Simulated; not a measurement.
## Electronic structure of CrWN$_{2}$ in real space

Input

```
crystal:
  lattice:
    - [2.810202136, 0.0, 0.0]
    - [-1.405101068, 2.4337064396, 0.0]
    - [0.0, 0.0, 5.4284618322]
  atoms:
    - { symbol: Cr, position: [0.0, 0.0, 0.5], spin: 0.83 }
    - { symbol: W, position: [0.0, 0.0, 0.0] }
    - { symbol: "N", position: [0.3333333333, 0.6666666667, 0.732464866] }
    - { symbol: "N", position: [0.6666666667, 0.3333333333, 0.267535134] }
basis:
  ecutwfc: 420
kpoints:
  mp_grid: { grid: [18, 18, 8] }
hamiltonian:
  xc: pbe
scf:
  occupations: { method: gaussian, width: 0.1 }
output:
  forces: true
  stress: true
  eigenvalues: true
  populations: true
  write_density: true
  write_potential: true
  elf: true
  volumetric_format: npy
magnetization:
  spin_polarized: true
relax:
  adjacent_minimum: "off"
  f_tol: 0.01
  max_steps: 80
  cell: { stress_tol: 0.05 }
```

Launched as:

```sh
dft run input.yaml --threads 1 --pin off --max-ram 2560MiB --backend cpu --events-out ev --progress --plain --runs-dir out
```

Below, planes, directions and counts refer to the conventional cell (a = 2.80 Å, b = 2.80 Å, c = 5.44 Å, α = 90.00°, β = 90.00°, γ = 120.00°).

The fields are those of the run's last geometry, not of the input's.

Space group P-3m1; a structure generated by program, which may or may not match a known phase; the program warned that a starting moment wasn't kept; spin-polarised, but the moments vanished.

Method: DFT PBE, scalar-relativistic, plane waves, PAW.

Core electrons are frozen (PAW), and the valence fields are smoothed inside the atomic spheres.

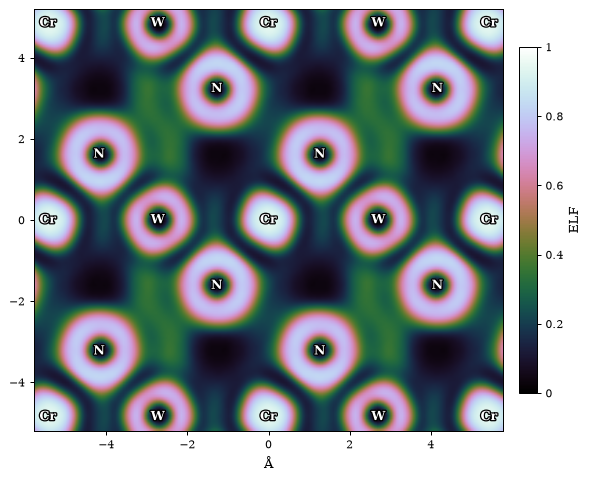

Figure 1. Electron localisation function on the (110) plane of the conventional cell.

Question: Read the bonding off the picture.

Answer: The plane passes through Cr, W and N nuclei. Cr–N (2.06 Å): the ELF peaks at about 0.80 in the valence shell of N, 0.7 Å from its nucleus, and is about 0.20 at the midpoint: no shared electron pair shows on this line. W–N (2.17 Å): the ELF peaks at about 0.80 in the valence shell of N, 0.7 Å from its nucleus, and is about 0.20 at the midpoint. Cr–W (2.72 Å): the ELF is about 0.25 at the midpoint; no localised pair shows between them. The features right at Cr and W lie inside the PAW spheres, where the map follows smoothed inner orbitals and isn't to be read closely.

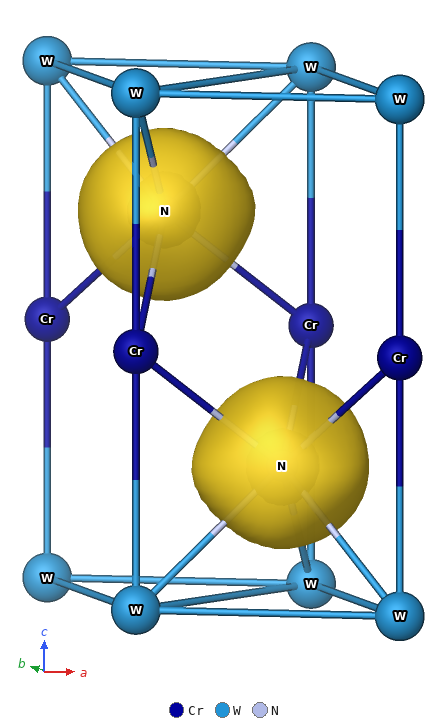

Figure 2. Isosurface of the ELF at 0.6 (yellow), seen slightly off an axis. Core shells and regions of very low density are left out. Sticks mark near contacts.

Question: Where are the electrons localised?

Answer: The ELF exceeds this value in two regions wrapped around N (the valence shell of each), counted in one cell of 4 atoms. Regions shared between cells count once.

Question: Does the calculation give a band gap?

Answer: It has no gap at the Fermi level in this calculation; for some compounds with open d or f shells that is a failure of the functional, or of the magnetic order tried, and not a property.

A run of the PBE cell relaxation behind this (4 atoms in its input) took 3.4 min of wall time on one thread of Arm Neoverse V2, with a peak memory of 0.64 GiB. The host was shared with other jobs. The program was a development build.
